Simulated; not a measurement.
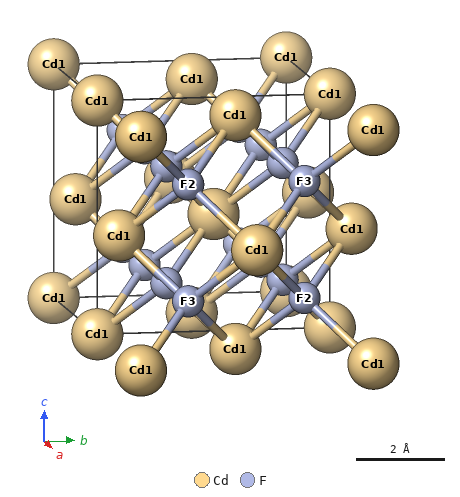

This is a crystal of CdF₂ (built on the fluorite type) at its r2SCAN-relaxed geometry. The picture is a ball-and-stick view of the conventional cell (4 times the calculation's cell), repeated 2 × 1 × 1 with one cell outlined, seen slightly off an axis. Lengths and directions refer to the drawn axes.

All numbers below come from DFT, PBE, plane waves, PAW. Set-up: plane-wave cutoff 420 eV; k-point mesh 8 × 8 × 8; occupations fermi dirac; smearing width 0.02 eV; no spin polarisation.

Change: The cell is strained by +8.3 % along [1 1 1] and −5.0 % across it (volume −2.3 %). The atoms and the free axis were relaxed with r2SCAN under that strain, and this is a single point on that geometry.

Q: What does the calculation give for the changed structure?

A: Some distances before and after: Cd–F 2.333 → 2.267 to 2.489 Å. The space group (tolerance 0.01 Å) goes from Fm-3m (No. 225) to R-3m (No. 166). It costs 32.6 meV per atom. Pressure: 5.4 GPa before, 9.4 GPa after. The principal stresses (compression positive) are 5.7 GPa along [1 1 1] and 11.3 GPa across it. The largest forces, 0.054 eV/Å, act on F2 and F3; on F3 it points along [1 1 1]. The forces point along the displacements, not back (cosine 1.00). The band gap goes from 3.10 to 3.20 eV.

Drawn alike, the variant:

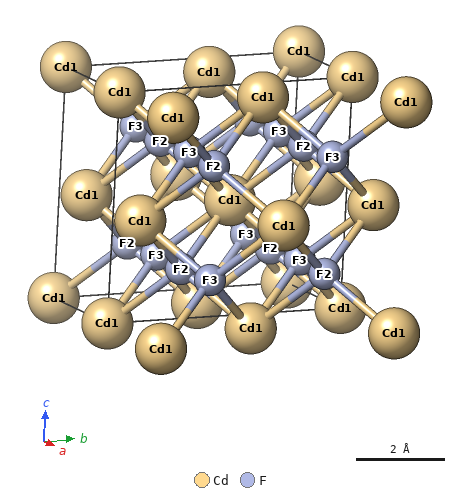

Cost: of two timed runs behind this (PBE single point; inputs of 3 atoms), the shorter took 1.3 s of wall time and the longer 2 s, on 4 threads of Arm Neoverse N1. Launch command: `dft run input.yaml --threads 4 --pin off --max-ram 4608MiB --backend cpu --events-out ev --progress --plain --runs-dir out`. The hosts were shared with other jobs. The program was a development build.
